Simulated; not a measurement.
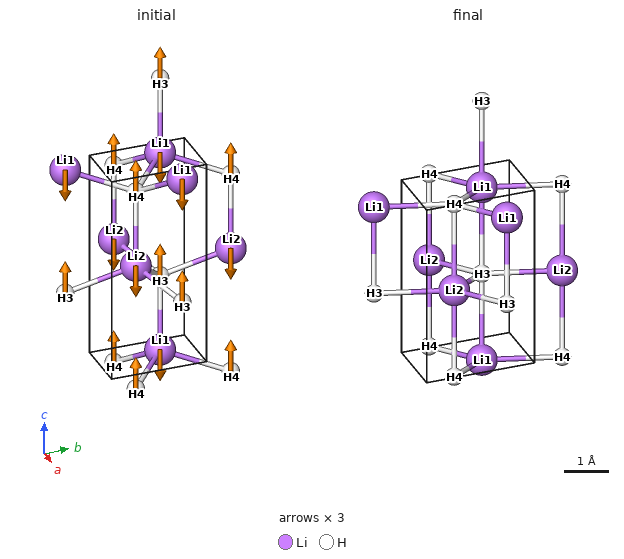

The structure of crystalline LiH (built on the BeO-186 type type) before (left) and after (right) a relaxation, at one scale. The orange arrows give the displacements (the part carried along by the change of the cell is left out), 3 times their true length.

The picture is a ball-and-stick view of the cell of the calculation, seen slightly off an axis.

Computed with an electronic-structure code, DFT, PBEsol, plane waves, PAW.

Input file:
```yaml
crystal:
  lattice:
    - [2.84573927, 0.0, 0.0]
    - [-1.42286964, 2.4644825, 0.0]
    - [0.0, 0.0, 4.62202296]
  atoms:
    - { symbol: Li, position: [0.33333333, 0.66666667, 0.00016017] }
    - { symbol: Li, position: [0.66666667, 0.33333333, 0.50016017] }
    - { symbol: H, position: [0.33333333, 0.66666667, 0.37733983] }
    - { symbol: H, position: [0.66666667, 0.33333333, 0.87733983] }
kpoints:
  mp_grid: { grid: [9, 9, 4] }
hamiltonian:
  xc: pbesol
scf:
  occupations: { method: fermi_dirac, width: 0.03 }
relax:
  f_tol: 0.01
  cell: {}
  max_steps: 120
```

Command:
```bash
dft run input.yaml --threads 2 --pin off --max-ram 2211MiB --backend cpu --events-out ev --progress --plain --runs-dir out
```

> Describe what moved and what it gained.

The energy falls by 39.0 meV per atom in 9 accepted moves (13 points after the start). The largest force component goes from 0.054 to 0.0002 eV/Å. Pressure: 6.17 GPa at the start and 0.00 GPa at the end. The line search rejected the trial steps at points 7, 9 of the run, counted from 0. At 2 points the geometry stayed and the basis and grid were re-selected for the new cell (energy shift of 2.1 meV per atom at most each time). The largest moves relative to the cell, 0.25 Å, are those of Li1, Li2, H3 and H4. Li2 goes along −c. Largest moves by element: Li 0.25 Å, H 0.25 Å. The drawn cell changes as follows: a = b 2.846 → 3.235 Å (+13.7 %), c 4.622 → 4.046 Å (−12.5 %); the volume changes by +13.1 %. Among the contacts that change: Li1–H3 2.879 → 2.023 Å, Li1–H3 (another image) 1.743 → 2.023 Å, Li1–H4 1.738 → 1.868 Å. Bond angles that change, for instance: Li1–H3–Li2 109.1° → 90.0°, H3–Li1–H4 109.1° → 90.0°, Li2–H3–Li2 109.9° → 120.0°. The space group (tolerance 0.01 Å) goes from P6_3mc (No. 186) to P6_3/mmc (No. 194). Cost: 8.4 s on 2 threads of Intel(R) Xeon(R) Platinum 8175M CPU @ 2.50GHz (Skylake/Cascade Lake), with other jobs on the host, peak memory 0.36 GiB.
